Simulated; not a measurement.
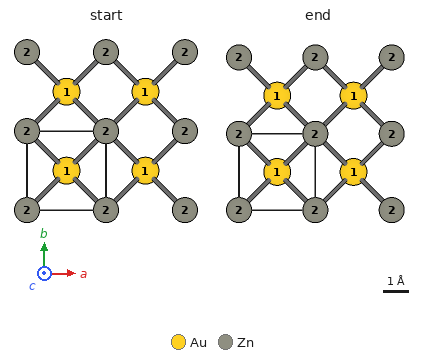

The structure of a crystal of ZnAu (a generated structure, set up in Pm-3m) before (left) and after (right) a relaxation, at one scale.

The picture is a ball-and-stick view of the cell of the calculation, repeated 2 × 2 × 1 with one cell outlined, seen along the c axis.

The start is a swapped structure.

Level of theory: DFT, PAW plane waves, r2SCAN. (plane-wave cutoff 500 eV; k-point mesh 10 × 10 × 10; occupations gaussian; smearing width 0.0316 eV; no spin polarisation; cell and atoms relaxed; force threshold 0.03 eV/Å; at most 80 steps)

Summarise the run.

Answer. The atoms keep their places relative to the cell (all moves are under 0.005 Å). Cell: a = b = c 3.256 → 3.148 Å (−3.3 %). Volume −9.7 %. Some distances before and after: Au1–Zn2 2.820 → 2.726 Å. The space group stays Pm-3m (No. 221). Over 4 accepted moves (6 points after the start) the energy falls by 0.123 eV per cell of the calculation. All forces vanish by symmetry, so only the cell relaxes. The pressure goes from −10.52 to 0.00 GPa. The SCF was repeated twice at an unchanged geometry on a basis and grid sized afresh for the cell, which shifted the energy by 1.1 meV per cell of the calculation at most.

Time and hardware: the run behind this (2 atoms in its input) needed 14 s of wall time on 2 threads (processor not recorded). The command was `dft run input.yaml --threads 2 --pin off --max-ram 2560MiB --backend cpu --events-out ev --progress --plain --runs-dir out`. The program was a development build.
